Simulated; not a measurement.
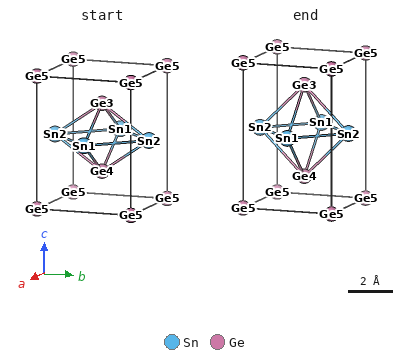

The structure of a crystal of Sn$_{2}$Ge$_{3}$ (a generated structure, set up in P4/mmm) (coarse preliminary run) before (left) and after (right) a relaxation, at one scale.

The picture is a ball-and-stick view of the cell of the calculation, seen slightly off an axis.

Method: DFT PBE, scalar-relativistic, plane waves, PAW.

The input:
```yaml
crystal:
  lattice:
    - [4.58865549, 0.0, 0.0]
    - [0.0, 4.58865549, 0.0]
    - [0.0, 0.0, 6.1565575]
  atoms:
    - { symbol: Sn, position: [0.0, 0.5, 0.5] }
    - { symbol: Sn, position: [0.5, 0.0, 0.5] }
    - { symbol: Ge, position: [0.5, 0.5, 0.75525167] }
    - { symbol: Ge, position: [0.5, 0.5, 0.24474833] }
    - { symbol: Ge, position: [0.0, 0.0, 0.0] }
basis:
  ecutwfc: 420
kpoints:
  mp_grid: { grid: [4, 4, 4] }
hamiltonian:
  xc: pbe
scf:
  occupations: { method: gaussian, width: 0.1 }
  lower_state_search: "off"
output:
  forces: true
  stress: true
  eigenvalues: true
relax:
  adjacent_minimum: "off"
  f_tol: 0.04
  max_steps: 70
  cell: { stress_tol: 0.4 }
```

Run as
```bash
dft run input.yaml --threads 1 --pin off --max-ram 2560MiB --backend cpu --events-out ev --progress --plain --runs-dir out
```

Q: What changed between the two?

A: The largest moves relative to the cell, 0.41 Å, are those of Ge3 and Ge4. Ge3 goes along +c. Sn stays in place. The volume changes by −3.2 %, with a = b 4.589 → 4.320 Å (−5.9 %), c 6.157 → 6.724 Å (+9.2 %). Among the contacts that change: Ge3–Ge4 3.014 → 2.480 Å, Sn1–Ge3 2.781 → 3.028 Å, Sn1–Sn2 3.245 → 3.055 Å. Among the angles between lasting bonds that change: Sn1–Ge3–Sn1 111.2° → 91.0°, Sn1–Ge3–Sn2 71.4° → 60.6°. The space group stays P4/mmm (No. 123). The energy falls by 234 meV per atom in 6 accepted moves (8 points after the start). The largest force component goes from 2.9 to 0.0061 eV/Å. The pressure goes from 2.96 to −0.13 GPa. The line search rejected the trial step at point 6 of the run, counted from 0. The SCF was repeated once at an unchanged geometry on a basis and grid sized afresh for the cell, which shifted the energy by 0.2 meV per atom at most. The run took 71 s on 1 thread of Arm Neoverse V1, on a shared host, peak memory 0.41 GiB.
